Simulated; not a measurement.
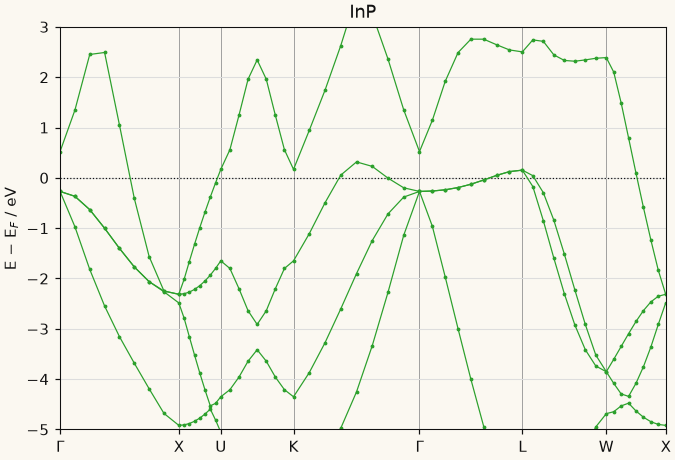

Band structure. Energies are counted from the Fermi level. The path runs straight from each named point to the next.

### What lattice type does the k path imply?

A face-centred cubic lattice: the path Γ–X–U–K–Γ–L–W–X runs through the special points of its Brillouin zone.

System: InP, space group Fm-3m (No. 225), 2 atoms in the cell.

Level of theory: DFT, PBE, all-electron LAPW, scalar-relativistic, no spin polarisation, 14×14×14 k mesh.

### Does this material conduct, going by its bands?

A metal: 3 bands cross the Fermi level along this path.

### Which levels at Γ lie nearest to the Fermi level?

At Γ the nearest levels lie 0.27 eV below and 0.52 eV above the Fermi level.

### On which lines of the path do bands cross the Fermi level?

Bands cross the Fermi level on Γ–X, X–U, K–Γ, Γ–L, L–W and W–X, and not on U–K.

Run time: the run behind this (2 atoms in its input) took 12 s (wall time) on one thread (processor not recorded). Launch command: `dft run input.yaml --threads 1 --pin off --max-ram 2048MiB --backend cpu --events-out ev --progress --plain --runs-dir out`. The program was a development build.
